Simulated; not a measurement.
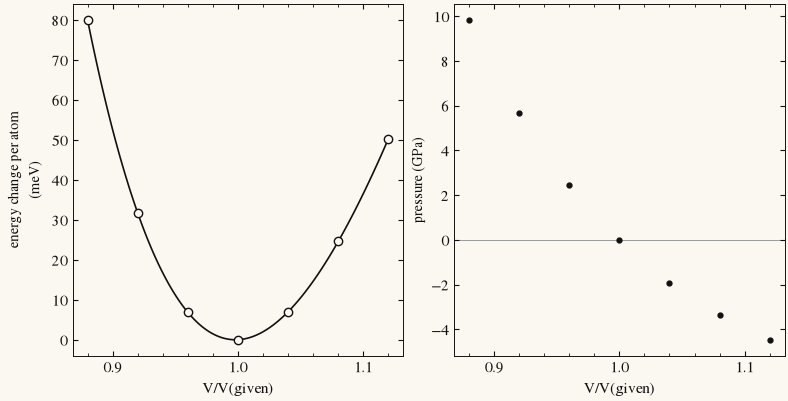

The picture above shows the energy change per atom and pressure against V/V(given) for Pd, space group Fd-3m (No. 227).

Cell as given: a = 4.172 Å, b = 4.172 Å, c = 4.172 Å, α = 60.00°, β = 60.00°, γ = 60.00°; 2 atoms.

Method: plane-wave DFT, scalar-relativistic PAW made under PBE with cores redone for the functional, no dispersion; the given relaxed cell is scaled uniformly, energy at zero smearing counts from the unscaled cell, pressure at the given Fermi-Dirac smearing is positive in compression. Level: RPBE, no spin polarisation.

wave cutoff 420 eV; smearing width 0.1 eV; k mesh 10×10×10.

V(given) is 25.67 Å³/atom.

What equilibrium volume and bulk modulus follow from the curve?

Answer. A third-order Birch–Murnaghan fit gives V0 = 25.62 Å³/atom, B0 = 54.2 GPa and B′ = 5.6.

What does the pressure do across the range?

Answer. It falls from 9.84 GPa at V/V(given) 0.88 to −4.47 GPa at 1.12, and changes sign near 1.00.

Cost: 7 timed runs behind this (RPBE equation of state; inputs of 2 atoms) took 0.95 to 1.7 s of wall time each (median 1.2 s), on 2 threads of Arm Neoverse V2. The hosts were shared, and the program was a development build.
